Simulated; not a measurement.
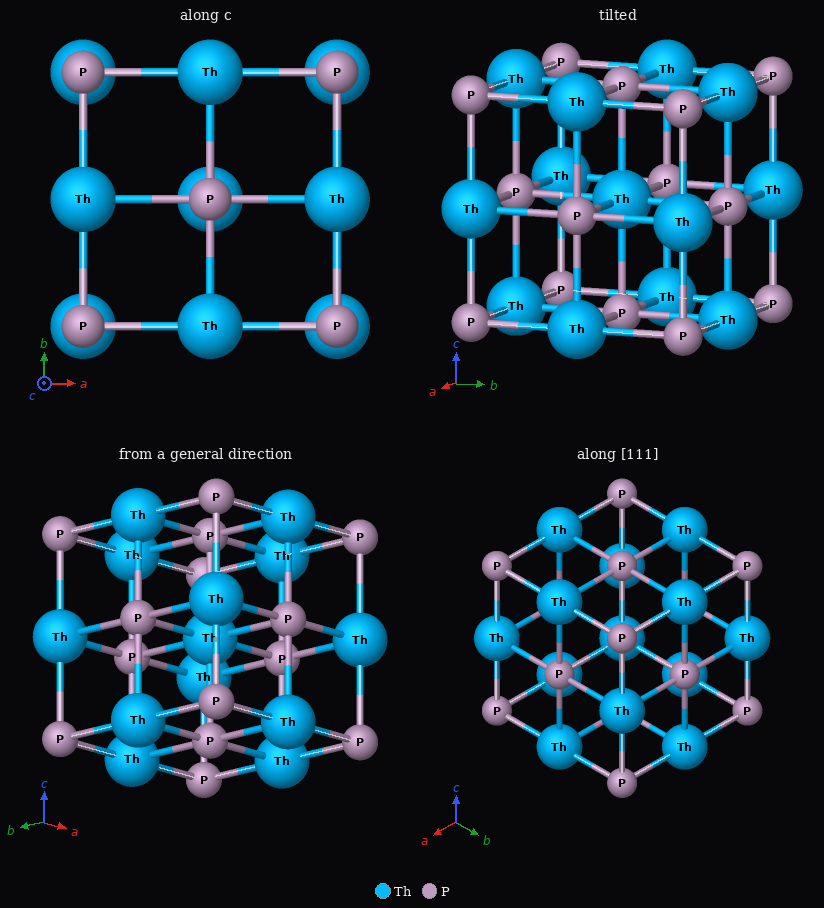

The figure gives a ball-and-stick picture of the atoms, viewed along the c axis, slightly off an axis, from a general direction and along [111]. The wireframe shows the conventional unit cell.

Cell dimensions are a = 5.852 Å, b = 5.852 Å, c = 5.852 Å, α = 90.00°, β = 90.00°, γ = 90.00°.

Bonds shown: P–Th up to 3.69 Å (cut-off distances).

Q: Count the atoms and give the formula.

A: ThP. The cell holds 4 Th, 4 P, counting shared atoms by their share.

Q: What kind of lattice is this?

A: Face-centred cubic.

Q: What space-group symmetry does the structure have?

A: Fm-3m (No. 225), with Th on 4b and P on 4a.

Q: What does the coordination shell of Th look like?

A: Each Th has six P in an octahedral arrangement at about 2.9 Å.

Q: What is the topology of the bonding, in broad terms?

A: The bonds build a three-dimensional framework.

It goes back to a structure type known for this compound. The cell was then set to another volume. It was run through an electronic-structure code as a DFT input.

Run time: the PBE single point with spin-orbit coupling behind this (2 atoms in its input) needed 7.2 s (wall time) on 4 threads of Arm Neoverse N1, with a peak memory of 0.58 GiB. The host was shared, and the program was a development build.
